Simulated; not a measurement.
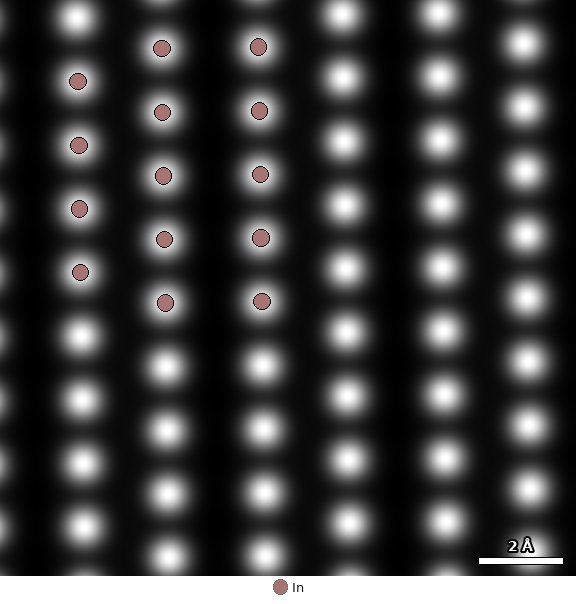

Z-contrast image of In (C2/c, No. 15) along [2 0 -1]. The image is simulated as a sum over atoms of Z^1.7, blurred by a 0.70 Å probe (no channelling). The probe carries 25 % of its weight in a tail 2.5 times as wide. The display is stretched by a gamma of 0.8; percentages refer to the linear signal. Atomic positions: the geometry relaxed with the program, DFT, LDA (PW92), plane waves (420 eV) with PAW, scalar-relativistic; the starting structure was generated, so it need not be a known form of this composition.

Coloured dots in one corner mark the columns of the model.

Question: Interpret the image.

Answer: The columns repeat on a centred rectangular net of 1.55 × 8.80 Å (plane group c2mm). All columns are alike (In). The shortest distance between visible columns is 1.55 Å in projection. Along the beam the structure repeats every 7.40 Å.

Cost: the run behind this (2 atoms in its input) needed 1.9 min (wall time) on 2 threads (processor not recorded). The program was a development build.
